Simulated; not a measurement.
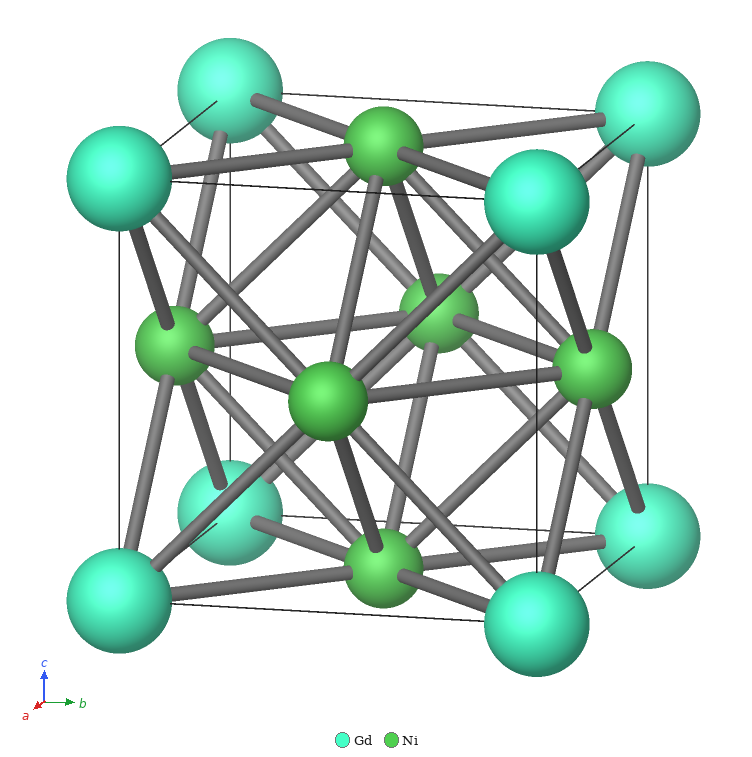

The crystal in a ball-and-stick representation, seen slightly off an axis. The frame is the conventional unit cell; atoms at its boundary are shown with their periodic copies.

GdNi3, Cu₃Au (L1₂) type, space group Pm-3m (No. 221), a = 3.878 Å, b = 3.878 Å, c = 3.878 Å, α = 90.00°, β = 90.00°, γ = 90.00°. Its origin is a structure type filled with these elements by a generator (whether the compound takes this form wasn't checked). Earlier steps of the study, as a rule a relaxation of our own, may have changed the cell and positions, so they can lie some per cent off the listed ones. A calculation with the program used it as input.

This one geometry was computed with an electronic-structure code (DFT, plane waves, PAW) at four levels of theory: PBE, r2SCAN, LDA and PBEsol.

> Which level gives the highest pressure at this volume, and what does that say about its equilibrium volume?

Highest: PBE (0.0 GPa), which points to the largest equilibrium volume. Lowest, with the smallest volume: LDA (-11.9 GPa). Levels within 0.5 GPa of each other can't be told apart.

> How does the band gap change with the level of theory?

All levels give a metal.

> Collect the results in a table.

| level | cutoff (eV) | k-mesh of the run's cell | gap (eV) | pressure (GPa) | absolute moment (μB/atom) |
| --- | --- | --- | --- | --- | --- |
| PBE | 420 | 8×8×8 | metal | 0.0 | 1.84 |
| r2SCAN | 500 | 8×8×8 | metal | -3.8 | 1.88 |
| LDA | 420 | 8×8×8 | metal | -11.9 | 1.80 |
| PBEsol | 420 | 8×8×8 | metal | -7.0 | 1.84 |

Gaps are taken on the k-mesh or band path of each run.

Wall time of the runs with 4 atoms in the input: LDA single point, 9.1 s; PBEsol single point, 9.1 s; PBE single point, 29 s; r2SCAN single point, 38 s. They ran on 2 threads of Arm Neoverse V2. Launch command: `dft run input.yaml --threads 2 --pin off --max-ram 2662MiB --backend cpu --events-out ev --progress --plain --runs-dir out`. This isn't a like-for-like benchmark. The hosts were shared, so the times are rough. The program was a development build.
